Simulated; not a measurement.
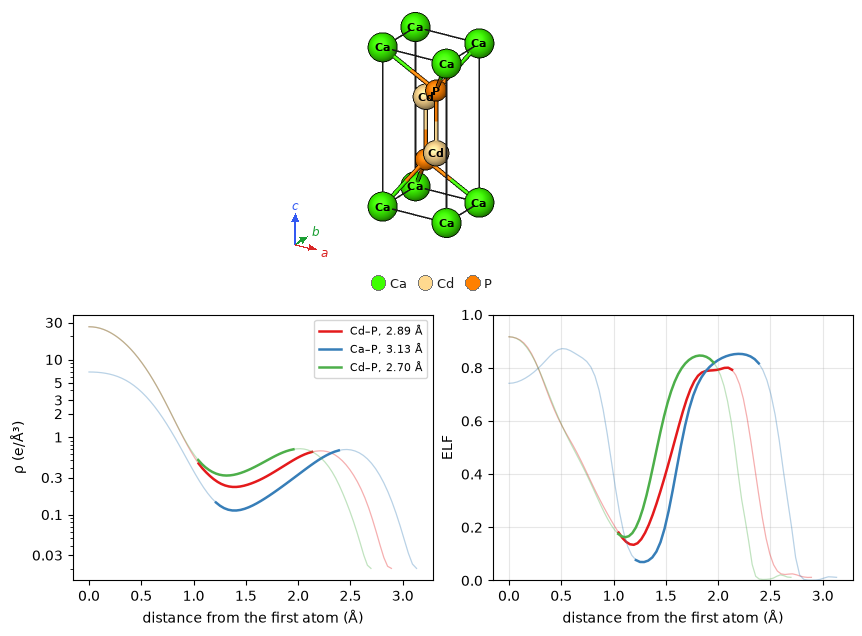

*CaCd2P2. Valence electron density and electron localisation function along straight lines between neighbouring atoms. Thin, pale parts lie inside the atomic spheres. The structure is drawn too.*

Space group P-3m1; a generated structure, not necessarily the stable one; changed on purpose from its base cell (volume × 1.10, shape and atoms relaxed); computed pressure about −4 GPa in this cell.

Theory: DFT PBE, scalar-relativistic, plane waves, PAW.

In a PAW calculation such maps are meaningful between the atoms, not at the nuclei.

**Compare the contacts.**

Cd–P (2.89 Å): the density is about 0.23 e/Å³ at the midpoint; the ELF peaks at about 0.80 in the valence shell of P, 0.8 Å from its nucleus, and drops to about 0.15 between the two atoms.
Ca–P (3.13 Å): ρ is about 0.13 e/Å³ halfway, with its minimum of 0.11 e/Å³ about 1.4 Å from Ca; the ELF peaks at about 0.85 in the valence shell of P, 0.9 Å from its nucleus, and drops to about 0.05 between the two atoms.
Cd–P (2.70 Å): ρ is about 0.32 e/Å³ halfway; the ELF peaks at about 0.85 in the valence shell of P, 0.9 Å from its nucleus, and drops to about 0.15 between the two atoms.

Run time: the PBE fixed-volume relaxation behind this (5 atoms in its input) took 12 s (wall time) on one thread of Intel Xeon 6975P-C (Granite Rapids), with a peak memory of 0.49 GiB. The command was `dft run input.yaml --threads 1 --pin off --max-ram 2560MiB --backend cpu --events-out ev --progress --plain --runs-dir out`. The host was shared, so the time is rough. The program was a development build.
